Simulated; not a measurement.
# TiO2: what the fields show

Input

```
crystal:
  lattice:
    - [0.0, 2.3968272547, 2.3968272547]
    - [2.3968272547, 0.0, 2.3968272547]
    - [2.3968272547, 2.3968272547, 0.0]
  atoms:
    - { symbol: Ti, position: [0.0, 0.0, 0.0] }
    - { symbol: O, position: [0.25, 0.25, 0.25] }
    - { symbol: O, position: [0.75, 0.75, 0.75] }
kpoints:
  mp_grid: { grid: [10, 10, 10] }
  band_path:
    path:
      - [0.0, 0.0, 0.0]
      - [0.5, 0.0, 0.5]
      - [0.625, 0.25, 0.625]
      - [0.375, 0.375, 0.75]
      - [0.5, 0.5, 0.5]
      - [0.5, 0.25, 0.75]
      - [0.0, 0.5, 0.5]
    npoints: 1
hamiltonian:
  xc: r2scan
scf:
  occupations: { method: fixed }
  n_extra_bands: 4
output:
  forces: true
  stress: true
  eigenvalues: true
  write_density: true
  write_potential: true
  elf: true
  volumetric_format: npy
```

Launched as:

```sh
dft run input.yaml --threads 2 --pin off --max-ram 2211MiB --backend cpu --events-out ev --progress --plain --runs-dir out
```

Below, planes, directions and counts refer to the conventional cell (a = 4.79 Å, b = 4.79 Å, c = 4.79 Å, α = 90.00°, β = 90.00°, γ = 90.00°).

Space group Fm-3m; started from the fluorite prototype, which need not be the ambient phase; computed without spin polarisation.

All numbers below come from an electronic-structure code, DFT, r2SCAN, plane waves, PAW.

In a PAW calculation such maps are meaningful between the atoms, not at the nuclei.

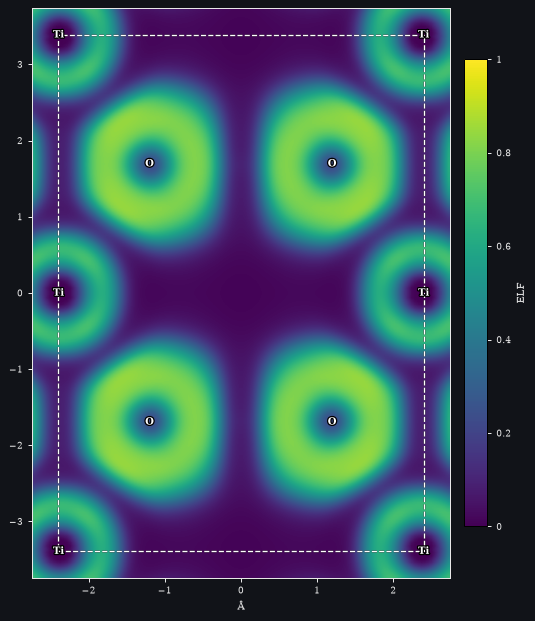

Figure 1. Electron localisation function on the (110) plane of the conventional cell.

**What do the fields say about this system?**

The section cuts through Ti and O sites. Ti–O (2.08 Å): the ELF peaks at about 0.85 in the valence shell of O, 0.6 Å from its nucleus, and is about 0.20 at the midpoint; no localised pair shows between them. The features right at Ti lie inside the PAW spheres, where the map follows smoothed inner orbitals and isn't to be read closely.

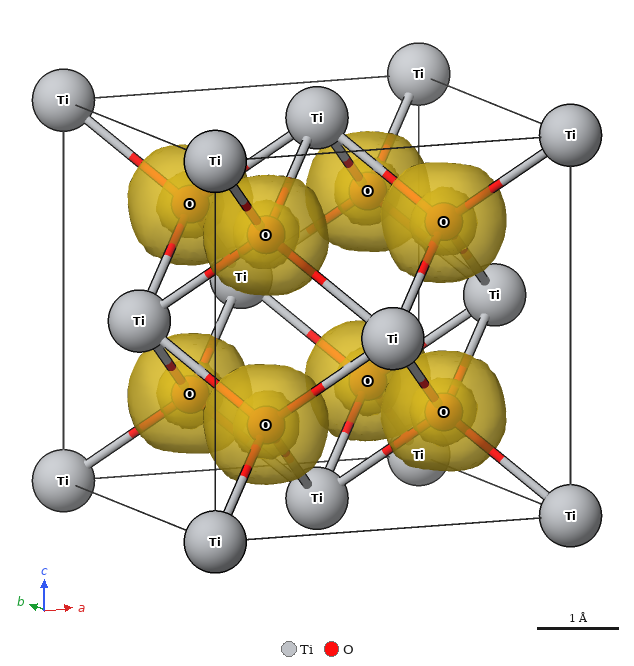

Figure 2. Isosurface of the electron localisation function at 0.75 (yellow), seen slightly off an axis. Core shells and regions of very low density are left out. Sticks mark near contacts.

**Where are the electrons localised?**

The surface consists of eight regions wrapped around O (the valence shell of each), counted in one cell of 12 atoms. Any copies at cell faces, edges or corners count once.

**Metal or insulator at this level of theory?**

It is gapped, with a Kohn–Sham gap of 1.5 eV on the k-point mesh (the band edges may lie off the mesh, which would make the gap smaller).

Time and hardware: the r2SCAN single point behind this (3 atoms in its input) took 2.8 s of wall time on 2 threads of Arm Neoverse V1. The host was shared with other jobs. The program was a development build.
